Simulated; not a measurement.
# MoSe2: how the settings move a single-point run

Question: which choices in the input matter for MoSe2? The cell is built on a prototype (CdI2 type) and needn't be the phase found in nature.

Program: an electronic-structure code. Level of theory: reference: DFT, HSE06, plane waves, PAW. These are calculated values, not measurements.

1 further run of the same task is left out (it didn't finish).

## 1. The starting structure

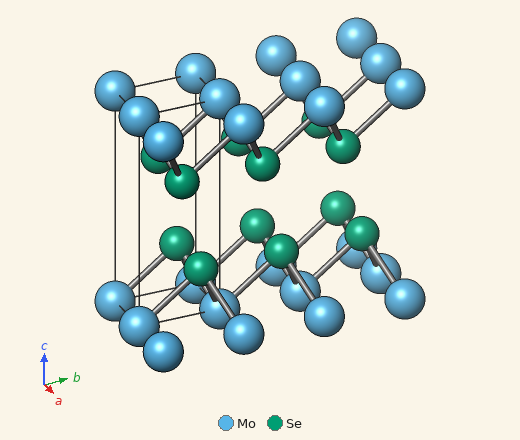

Start, viewed slightly off an axis; molybdenum blue, selenium teal. 2×3×1 cells are drawn. Atoms on the faces are drawn again on the opposite ones.

Coordinates:

```
CELL_PARAMETERS angstrom
3.30285 0.00000 0.00000
-1.65143 2.86035 0.00000
0.00000 0.00000 6.52006
ATOMIC_POSITIONS crystal
Mo 0.00000 0.00000 0.00000
Se 0.33333 0.66667 0.25842
Se 0.66667 0.33333 0.74158
```

## 2. Baseline

Contents of input.yaml:

```yaml
crystal:
  lattice:
    - [3.3028517916, 0.0, 0.0]
    - [-1.6514258958, 2.8603535564, 0.0]
    - [0.0, 0.0, 6.5200580427]
  atoms:
    - { symbol: Mo, position: [0.0, 0.0, 0.0] }
    - { symbol: Se, position: [0.3333333333, 0.6666666667, 0.2584225787] }
    - { symbol: Se, position: [0.6666666667, 0.3333333333, 0.7415774213] }
kpoints:
  mp_grid: { grid: [6, 6, 2] }
hamiltonian:
  xc: hse06
scf:
  occupations: { method: fermi_dirac, width: 0.02 }
  n_extra_bands: 4
output:
  forces: true
  stress: true
  eigenvalues: true
```

On the command line:

```sh
$ dft run input.yaml --threads 4 --pin off --max-ram 3686MiB --backend cpu --events-out ev --progress --plain --runs-dir out
```

Log (excerpt; [...] marks lines left out):

```text
Warning: output.stress: scf.convergence.dr2_threshold = 1e-7 eV (the SCF's general default) is looser than the 3e-10 eV advised for a printed stress (1e-10 eV for each atom of the cell: 3). What an SCF threshold leaves in a stress goes as its square root, and in the free energy as the [...]
Warning: output.stress: scf.exx.energy_threshold = 1e-6 eV is looser than the 3e-8 eV advised for a stress under a hybrid functional (1e-8 eV for each atom of the cell: 3). Every SCF of the exchange loop can meet its threshold on dr2 while the loop round them stops early: no threshold on [...]
Warning: RAYON_NUM_THREADS=4 ignored (pool sized by the plan → 4); use --threads N
scf.n_extra_bands = 4 over 23 filled bands (N_el = 46.0): the run solves 27 bands
[...]
Pseudopotentials: kind: paw
Pseudopotential: Mo, paw, valence charge 14, recommended cutoff 420 eV (normal), Mo.paw
Pseudopotential: Se, paw, valence charge 16, recommended cutoff 420 eV (normal), Se.paw
Functional definition: HSE06
[...]
Crystal: 3 atoms, lattice volume = 61.597 Å³
Basis set: ecut = 420 eV, 1245 PW (Γ), exchange–correlation on 48×48×90 points (8 copies of the dense FFT grid, shifted against one another)
Bands: 27, of which v1, the nominal top of the filled ones, is band 23 counted from 1 (22 counted from 0)
Symmetry: 12 space group operations
Space group: P-3m1 (ITA 164), of the structure as read, at distance tolerance 3.9e-5 Å
k-points: 14 of 72
[...]
SCF iter   1: F=—  HF=-15895.505151 eV  |F-HF|=—  |Δ(HF+E_count)|=         —  Δρ=4.26e-3  dr2=1.42e-2  ethr=1.77e-3  ⟨swp⟩=5.0  Hψ=1393  notcnv=0
[...]
Frozen-core exchange: fock
[...]
SCF 2 stopped early in 6 iterations: F = -15900.247630 eV  dr2 = 2.22e-6
[...]
hybrid outer 1: dexx = +1.152e-2 eV, tail = 9.83e-5 eV
[...]
Frozen-core exchange: fock
[...]
hybrid outer 2: dexx = +8.378e-7 eV, tail = 3.52e-8 eV, Δε = 2.66e-3 eV (about 1.00e-4 eV left of the loop's levels), ΔF = 1.24e-2 eV/Å (tail 2.12e-3)
[...]
Frozen-core exchange: fock
[...]
SCF iter   3: F=-15900.247942 eV  HF=-15900.247942 eV  |F-HF|=2.40e-10  |Δ(HF+E_count)|=   2.28e-9  Δρ=1.12e-6  dr2=3.96e-10  ethr=1.03e-11  ⟨swp⟩=3.2  Hψ=791  notcnv=0
[...]
hybrid outer 3: dexx = +7.514e-10 eV, tail = 8.53e-10 eV, Δε = 1.08e-4 eV (about 2.67e-5 eV left of the loop's levels), ΔF = 1.01e-4 eV/Å (tail 2.58e-4)
hybrid SCF converged: 3 outer / 15 inner (+8 warm-up), last move |dexx| = 7.51e-10 eV, tail = 8.53e-10 eV
Stability not checked: this state was not tested for a lower state beside it, because the functional holds exact exchange (a hybrid, or Hartree-Fock), whose exchange loop this test does not read (fock_operator; see scf.lower_state_search)
Free energy (F): -15900.247942 eV
Frozen-core exchange: fock
[...]
E sigma→0 (E₀):  -15900.246770 eV
Entropy (-TS):   -0.002345 eV (-0.782 meV/atom)
Fermi energy:    12.520010 eV
[...]
--- Forces (eV/Å), atoms counted from 1 ---
  atom   1  Mo     0.00000000    -0.00000000     0.00000000
  atom   2  Se    -0.00000000    -0.00000000    -0.29520838
  atom   3  Se    -0.00000000     0.00000000     0.29520838
[...]
--- Stress (GPa, compression-positive) ---
       -2.658777      -0.000000      -0.000000
       -0.000000      -2.658777      -0.000000
        0.000000      -0.000000      -0.173907
  P = ⅓ Tr σ = -1.8305 GPa (-18.305 kbar)
--- Band table (eV; the first three rows and the last of 14) ---
  k-point 0: bands = ["-53.4618", "-39.9560", "-39.9560", "-39.9558", "-39.9558", "-39.9066", "-39.9066", "-39.9060", "-39.9060", "-39.8875", "-39.8869", "-26.1322", "-26.0251", "-26.0251", "-4.4146", "-3.0123", "4.7190", "8.6047", "8.6047", "10.4199", "10.6044", "11.3750", "11.3750", [...]
[...]
```

Wall time 26 s (4 threads of Arm Neoverse N1, shared host); peak memory 1.3 GiB.

## 3. Changed: exchange pbe, correlation pbe, coeff 0.3, omega 0.3

Edit input.yaml of step 2 so:

```diff
@@ -12,3 +12,3 @@
 hamiltonian:
-  xc: hse06
+  xc: { exchange: pbe, correlation: pbe, exx: { coeff: 0.3, omega: 0.3 } }
 scf:
```

On the command line:

```sh
$ dft run input.yaml --threads 4 --pin off --max-ram 3686MiB --backend cpu --events-out ev --progress --plain --runs-dir out
```

Log (excerpt; [...] marks lines left out):

```text
Warning: output.stress: scf.convergence.dr2_threshold = 1e-7 eV (the SCF's general default) is looser than the 3e-10 eV advised for a printed stress (1e-10 eV for each atom of the cell: 3). What an SCF threshold leaves in a stress goes as its square root, and in the free energy as the [...]
Warning: output.stress: scf.exx.energy_threshold = 1e-6 eV is looser than the 3e-8 eV advised for a stress under a hybrid functional (1e-8 eV for each atom of the cell: 3). Every SCF of the exchange loop can meet its threshold on dr2 while the loop round them stops early: no threshold on [...]
Warning: RAYON_NUM_THREADS=4 ignored (pool sized by the plan → 4); use --threads N
scf.n_extra_bands = 4 over 23 filled bands (N_el = 46.0): the run solves 27 bands
[...]
[... 3 set-up lines as earlier in the session ...]
Functional definition: unnamed
[...]
Crystal: 3 atoms, lattice volume = 61.597 Å³
Basis set: ecut = 420 eV, 1245 PW (Γ), exchange–correlation on 48×48×90 points (8 copies of the dense FFT grid, shifted against one another)
[...]
Frozen-core exchange: fock
[...]
SCF iter   4: F=-15901.247087 eV  HF=-15901.247087 eV  |F-HF|=2.18e-10  |Δ(HF+E_count)|=  6.78e-10  Δρ=4.62e-7  dr2=2.44e-10  ethr=3.13e-12  ⟨swp⟩=3.0  Hψ=783  notcnv=0
[...]
hybrid outer 3: dexx = +1.647e-9 eV, tail = 5.84e-10 eV, Δε = 1.44e-4 eV (about 2.14e-5 eV left of the loop's levels), ΔF = 3.12e-5 eV/Å (tail 2.42e-4)
hybrid SCF converged: 3 outer / 19 inner (+8 warm-up), last move |dexx| = 1.65e-9 eV, tail = 5.84e-10 eV
Stability not checked: this state was not tested for a lower state beside it, because the functional holds exact exchange (a hybrid, or Hartree-Fock), whose exchange loop this test does not read (fock_operator; see scf.lower_state_search)
Free energy (F): -15901.247087 eV
Frozen-core exchange: fock
[...]
E sigma→0 (E₀):  -15901.245800 eV
Entropy (-TS):   -0.002574 eV (-0.858 meV/atom)
Fermi energy:    12.498482 eV
[...]
--- Forces (eV/Å), atoms counted from 1 ---
  atom   1  Mo     0.00000000    -0.00000000     0.00000000
  atom   2  Se     0.00000000    -0.00000000    -0.34810792
  atom   3  Se    -0.00000000     0.00000000     0.34810792
[...]
--- Stress (GPa, compression-positive) ---
       -2.946543       0.000000      -0.000000
       -0.000000      -2.946543      -0.000000
       -0.000000      -0.000000      -0.668250
  P = ⅓ Tr σ = -2.1871 GPa (-21.871 kbar)
--- Band table (eV; the first three rows and the last of 14) ---
[... band rows left out ...]
[...]
```

Run time: 27 s. Hardware: 4 threads of Arm Neoverse N1, shared host; peak memory 1.3 GiB.

Total energies don't compare across a change of functional; the pressure goes from -1.8 to -2.2 GPa and the largest force goes from 0.30 to 0.35 eV/Å.

## 4. Changing settings: exchange pbe, correlation pbe, coeff 0.5, omega 0.1

Edit input.yaml of step 2 so:

```diff
@@ -12,3 +12,3 @@
 hamiltonian:
-  xc: hse06
+  xc: { exchange: pbe, correlation: pbe, exx: { coeff: 0.5, omega: 0.1 } }
 scf:
```

On the command line:

```sh
$ dft run input.yaml --threads 4 --pin off --max-ram 3686MiB --backend cpu --events-out ev --progress --plain --runs-dir out
```

Log (excerpt; [...] marks lines left out):

```text
Warning: output.stress: scf.convergence.dr2_threshold = 1e-7 eV (the SCF's general default) is looser than the 3e-10 eV advised for a printed stress (1e-10 eV for each atom of the cell: 3). What an SCF threshold leaves in a stress goes as its square root, and in the free energy as the [...]
Warning: output.stress: scf.exx.energy_threshold = 1e-6 eV is looser than the 3e-8 eV advised for a stress under a hybrid functional (1e-8 eV for each atom of the cell: 3). Every SCF of the exchange loop can meet its threshold on dr2 while the loop round them stops early: no threshold on [...]
Warning: RAYON_NUM_THREADS=4 ignored (pool sized by the plan → 4); use --threads N
scf.n_extra_bands = 4 over 23 filled bands (N_el = 46.0): the run solves 27 bands
[...]
[... 4 set-up lines as earlier in the session ...]
[...]
Crystal: 3 atoms, lattice volume = 61.597 Å³
Basis set: ecut = 420 eV, 1245 PW (Γ), exchange–correlation on 48×48×90 points (8 copies of the dense FFT grid, shifted against one another)
[...]
Frozen-core exchange: fock
[...]
SCF iter   6: F=-15905.178440 eV  HF=-15905.178440 eV  |F-HF|=4.00e-11  |Δ(HF+E_count)|=  7.09e-11  Δρ=2.14e-7  dr2=4.24e-11  ethr=3.95e-12  ⟨swp⟩=3.5  Hψ=823  notcnv=0
[...]
hybrid outer 5: dexx = +1.771e-6 eV, tail = 9.37e-9 eV, Δε = 2.29e-3 eV (about 2.41e-4 eV left of the loop's levels), ΔF = 6.49e-4 eV/Å (tail 2.96e-4)
hybrid SCF converged: 5 outer / 36 inner (+9 warm-up), last move |dexx| = 1.77e-6 eV, tail = 9.37e-9 eV
Stability not checked: this state was not tested for a lower state beside it, because the functional holds exact exchange (a hybrid, or Hartree-Fock), whose exchange loop this test does not read (fock_operator; see scf.lower_state_search)
Free energy (F): -15905.178440 eV
Frozen-core exchange: fock
[...]
E sigma→0 (E₀):  -15905.177380 eV
Entropy (-TS):   -0.002122 eV (-0.707 meV/atom)
Fermi energy:    12.582501 eV
[...]
--- Forces (eV/Å), atoms counted from 1 ---
  atom   1  Mo     0.00000000    -0.00000000     0.00000000
  atom   2  Se     0.00000000    -0.00000000    -0.86350456
  atom   3  Se     0.00000000     0.00000000     0.86350456
[...]
--- Stress (GPa, compression-positive) ---
       -7.309176       0.000000       0.000000
       -0.000000      -7.309176      -0.000000
        0.000000      -0.000000      -5.245718
  P = ⅓ Tr σ = -6.6214 GPa (-66.214 kbar)
--- Band table (eV; the first three rows and the last of 14) ---
[... band rows left out ...]
[...]
```

It took 34 s on 4 threads of Arm Neoverse N1, shared host; peak memory 1.3 GiB.

After a change of functional the difference of the totals has no physical meaning; the pressure goes from -1.8 to -6.6 GPa and the largest force goes from 0.30 to 0.86 eV/Å. At this fixed cell a lower pressure means that this functional prefers a smaller volume than the reference.

## 5. Changed: xc pbe0

Edit input.yaml of step 2 so:

```diff
@@ -12,3 +12,3 @@
 hamiltonian:
-  xc: hse06
+  xc: pbe0
 scf:
```

On the command line:

```sh
$ dft run input.yaml --threads 4 --pin off --max-ram 3686MiB --backend cpu --events-out ev --progress --plain --runs-dir out
```

Log (excerpt; [...] marks lines left out):

```text
Warning: output.stress: scf.convergence.dr2_threshold = 1e-7 eV (the SCF's general default) is looser than the 3e-10 eV advised for a printed stress (1e-10 eV for each atom of the cell: 3). What an SCF threshold leaves in a stress goes as its square root, and in the free energy as the [...]
Warning: output.stress: scf.exx.energy_threshold = 1e-6 eV is looser than the 3e-8 eV advised for a stress under a hybrid functional (1e-8 eV for each atom of the cell: 3). Every SCF of the exchange loop can meet its threshold on dr2 while the loop round them stops early: no threshold on [...]
Warning: RAYON_NUM_THREADS=4 ignored (pool sized by the plan → 4); use --threads N
scf.n_extra_bands = 4 over 23 filled bands (N_el = 46.0): the run solves 27 bands
[...]
[... 3 set-up lines as earlier in the session ...]
Functional definition: PBE0
[...]
Crystal: 3 atoms, lattice volume = 61.597 Å³
Basis set: ecut = 420 eV, 1245 PW (Γ), exchange–correlation on 48×48×90 points (8 copies of the dense FFT grid, shifted against one another)
[...]
Frozen-core exchange: fock
[...]
SCF iter  17: F=-15899.656230 eV  HF=-15899.656230 eV  |F-HF|=3.64e-12  |Δ(HF+E_count)|=   1.08e-9  Δρ=1.23e-7  dr2=1.36e-11  ethr=1.00e-12  ⟨swp⟩=3.4  Hψ=848  notcnv=0
[...]
hybrid outer 3: dexx = +4.377e-6 eV, tail = 1.66e-8 eV, Δε = 5.38e-3 eV (about 1.69e-4 eV left of the loop's levels), ΔF = 3.66e-3 eV/Å (tail 6.10e-4)
hybrid SCF converged: 3 outer / 30 inner (+8 warm-up), last move |dexx| = 4.38e-6 eV, tail = 1.66e-8 eV
Stability not checked: this state was not tested for a lower state beside it, because the functional holds exact exchange (a hybrid, or Hartree-Fock), whose exchange loop this test does not read (fock_operator; see scf.lower_state_search)
Free energy (F): -15899.656229 eV
Frozen-core exchange: fock
[...]
E sigma→0 (E₀):  -15899.655169 eV
Entropy (-TS):   -0.002122 eV (-0.707 meV/atom)
Fermi energy:    12.498137 eV
[...]
--- Forces (eV/Å), atoms counted from 1 ---
  atom   1  Mo     0.00000000    -0.00000000     0.00000000
  atom   2  Se    -0.00000000    -0.00000000    -0.28783277
  atom   3  Se    -0.00000000     0.00000000     0.28783277
[...]
--- Stress (GPa, compression-positive) ---
       -2.848685       0.000000      -0.000000
        0.000000      -2.848685      -0.000000
       -0.000000      -0.000000      -0.165851
  P = ⅓ Tr σ = -1.9544 GPa (-19.544 kbar)
--- Band table (eV; the first three rows and the last of 14) ---
[... band rows left out ...]
[...]
```

It took 28 s on 4 threads of Arm Neoverse N1, shared host; peak memory 1.3 GiB.

Total energies don't compare across a change of functional; pressure, gap, moments and forces, where computed, barely move.

## 6. Changed: exchange pbe, correlation pbe, coeff 0.75

Edit input.yaml of step 2 so:

```diff
@@ -12,3 +12,3 @@
 hamiltonian:
-  xc: hse06
+  xc: { exchange: pbe, correlation: pbe, exx: { coeff: 0.75 } }
 scf:
```

On the command line:

```sh
$ dft run input.yaml --threads 4 --pin off --max-ram 3686MiB --backend cpu --events-out ev --progress --plain --runs-dir out
```

Log (excerpt; [...] marks lines left out):

```text
Warning: output.stress: scf.convergence.dr2_threshold = 1e-7 eV (the SCF's general default) is looser than the 3e-10 eV advised for a printed stress (1e-10 eV for each atom of the cell: 3). What an SCF threshold leaves in a stress goes as its square root, and in the free energy as the [...]
Warning: output.stress: scf.exx.energy_threshold = 1e-6 eV is looser than the 3e-8 eV advised for a stress under a hybrid functional (1e-8 eV for each atom of the cell: 3). Every SCF of the exchange loop can meet its threshold on dr2 while the loop round them stops early: no threshold on [...]
Warning: RAYON_NUM_THREADS=4 ignored (pool sized by the plan → 4); use --threads N
scf.n_extra_bands = 4 over 23 filled bands (N_el = 46.0): the run solves 27 bands
[...]
[... 4 set-up lines as earlier in the session ...]
[...]
Crystal: 3 atoms, lattice volume = 61.597 Å³
Basis set: ecut = 420 eV, 1245 PW (Γ), exchange–correlation on 48×48×90 points (8 copies of the dense FFT grid, shifted against one another)
[...]
hybrid outer 7: dexx = +3.896e-8 eV, tail = 7.80e-9 eV, Δε = 2.30e-4 eV (about 2.14e-4 eV left of the loop's levels), ΔF = 3.88e-4 eV/Å (tail 5.42e-4)
at 1 of the mixer's solves, all of them in the SCFs whose states led to this one, it left a direction of its history that read negative out of its fit and stepped the other way along it
hybrid SCF converged: 7 outer / 72 inner (+11 warm-up), last move |dexx| = 3.90e-8 eV, tail = 7.80e-9 eV
Stability not checked: this state was not tested for a lower state beside it, because the functional holds exact exchange (a hybrid, or Hartree-Fock), whose exchange loop this test does not read (fock_operator; see scf.lower_state_search)
Free energy (F): -15908.553211 eV
Frozen-core exchange: fock
[...]
E sigma→0 (E₀):  -15908.552150 eV
Entropy (-TS):   -0.002122 eV (-0.707 meV/atom)
Fermi energy:    12.638438 eV
[...]
--- Forces (eV/Å), atoms counted from 1 ---
  atom   1  Mo    -0.00000000    -0.00000000     0.00000000
  atom   2  Se     0.00000000     0.00000000    -1.30272502
  atom   3  Se    -0.00000000    -0.00000000     1.30272502
[...]
--- Stress (GPa, compression-positive) ---
      -10.509067       0.000000       0.000000
        0.000000     -10.509067      -0.000000
        0.000000      -0.000000      -9.521618
  P = ⅓ Tr σ = -10.1799 GPa (-101.799 kbar)
--- Band table (eV; the first three rows and the last of 14) ---
[... band rows left out ...]
[...]
```

Run time: 45 s. Hardware: 4 threads of Arm Neoverse N1, shared host; peak memory 1.3 GiB.

Total energies don't compare across a change of functional; the pressure goes from -1.8 to -10.2 GPa and the largest force goes from 0.30 to 1.30 eV/Å. At this fixed cell a lower pressure means that this functional prefers a smaller volume than the reference. Cost: 83 SCF cycles against 23, 45 s against 26 s.

## 7. The same system, input altered

Edit input.yaml of step 2 so:

```diff
@@ -16,2 +16,4 @@
   n_extra_bands: 4
+  convergence: { dr2_threshold: 0.0001 }
+  max_iter: 63
 output:
```

On the command line:

```sh
$ dft run input.yaml --threads 4 --pin off --max-ram 3686MiB --backend cpu --events-out ev --progress --plain --runs-dir out
```

Log (excerpt; [...] marks lines left out):

```text
Warning: scf.convergence.dr2_threshold = 1e-4 eV is looser than this run's default, which is 1e-7 eV or tighter. The error in the forces grows as the threshold's square root, so leave the key out unless less accurate forces are enough
Warning: output.stress: scf.convergence.dr2_threshold = 1e-4 eV is looser than the 3e-10 eV advised for a printed stress (1e-10 eV for each atom of the cell: 3). What an SCF threshold leaves in a stress goes as its square root, and in the free energy as the threshold itself, and one [...]
Warning: output.stress: scf.exx.energy_threshold = 1e-6 eV is looser than the 3e-8 eV advised for a stress under a hybrid functional (1e-8 eV for each atom of the cell: 3). Every SCF of the exchange loop can meet its threshold on dr2 while the loop round them stops early: no threshold on [...]
Warning: RAYON_NUM_THREADS=4 ignored (pool sized by the plan → 4); use --threads N
scf.n_extra_bands = 4 over 23 filled bands (N_el = 46.0): the run solves 27 bands
[...]
[... 4 set-up lines as earlier in the session ...]
[...]
Crystal: 3 atoms, lattice volume = 61.597 Å³
[...]
Frozen-core exchange: fock
[...]
SCF iter   3: F=-15900.247942 eV  HF=-15900.247942 eV  |F-HF|=3.37e-10  |Δ(HF+E_count)|=   1.35e-9  Δρ=1.07e-6  dr2=4.90e-10  ethr=6.68e-12  ⟨swp⟩=3.2  Hψ=790  notcnv=0
[...]
hybrid outer 3: dexx = +6.859e-10 eV, tail = 1.04e-9 eV, Δε = 9.62e-5 eV (about 2.67e-5 eV left of the loop's levels), ΔF = 1.01e-4 eV/Å (tail 3.15e-4)
hybrid SCF converged: 3 outer / 16 inner (+6 warm-up), last move |dexx| = 6.86e-10 eV, tail = 1.04e-9 eV
Stability not checked: this state was not tested for a lower state beside it, because the functional holds exact exchange (a hybrid, or Hartree-Fock), whose exchange loop this test does not read (fock_operator; see scf.lower_state_search)
Free energy (F): -15900.247942 eV
Frozen-core exchange: fock
[...]
E sigma→0 (E₀):  -15900.246770 eV
Entropy (-TS):   -0.002345 eV (-0.782 meV/atom)
Fermi energy:    12.520011 eV
[...]
--- Forces (eV/Å), atoms counted from 1 ---
  atom   1  Mo     0.00000000     0.00000000     0.00000000
  atom   2  Se     0.00000000    -0.00000000    -0.29520835
  atom   3  Se     0.00000000     0.00000000     0.29520835
[...]
--- Stress (GPa, compression-positive) ---
       -2.658825       0.000000      -0.000000
        0.000000      -2.658825      -0.000000
        0.000000      -0.000000      -0.173977
  P = ⅓ Tr σ = -1.8305 GPa (-18.305 kbar)
--- Band table (eV; the first three rows and the last of 14) ---
[... band rows left out ...]
[...]
```

Wall time 26 s (4 threads of Arm Neoverse N1, shared host); peak memory 1.3 GiB.

## 8. A look at that input

This run ends as converged, with warnings (filled band counts differ across k points, force scf threshold loose, stress exchange threshold loose). Its log warns: «scf.convergence.dr2_threshold = 1e-4 eV is looser than this run's default, which is 1e-7 eV or tighter. The error in the forces grows as the threshold's square root ...»

The threshold asked is loose, but the program put off the close and ended at dr2 = 5.0e-10, so little accuracy was lost here.

The way back: delete scf.convergence.dr2_threshold (the default then holds).

The changed convergence setting doesn't alter the result here (within 0.5 meV/atom). Cost: 22 SCF cycles against 23.

## 9. Side by side

```
                                                   run     ending   energy change  pressure (GPa)  gap (eV)  force (eV/Å)  cycles  time
                                             reference  converged               0            -1.8      0.00          0.30      23  26 s
1: exchange pbe, correlation pbe, coeff 0.3, omega 0.3  converged  not comparable            -2.2      0.00          0.35      27  27 s
2: exchange pbe, correlation pbe, coeff 0.5, omega 0.1  converged  not comparable            -6.6      0.00          0.86      45  34 s
                                            3: xc pbe0  converged  not comparable            -2.0      0.00          0.29      38  28 s
          4: exchange pbe, correlation pbe, coeff 0.75  converged  not comparable           -10.2      0.00          1.30      83  45 s
                               5: dr2_threshold 0.0001  converged    0.0 meV/atom            -1.8      0.00          0.30      22  26 s
```

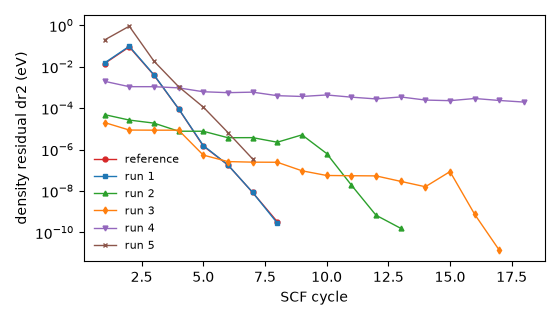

Residual by cycle in the longest SCF loop of each run; runs are numbered as in the table.

What this shows: «dr2_threshold 0.0001» leaves the energy as it was. The reference has no spin polarisation; with Mo present, a magnetic state may lie lower.
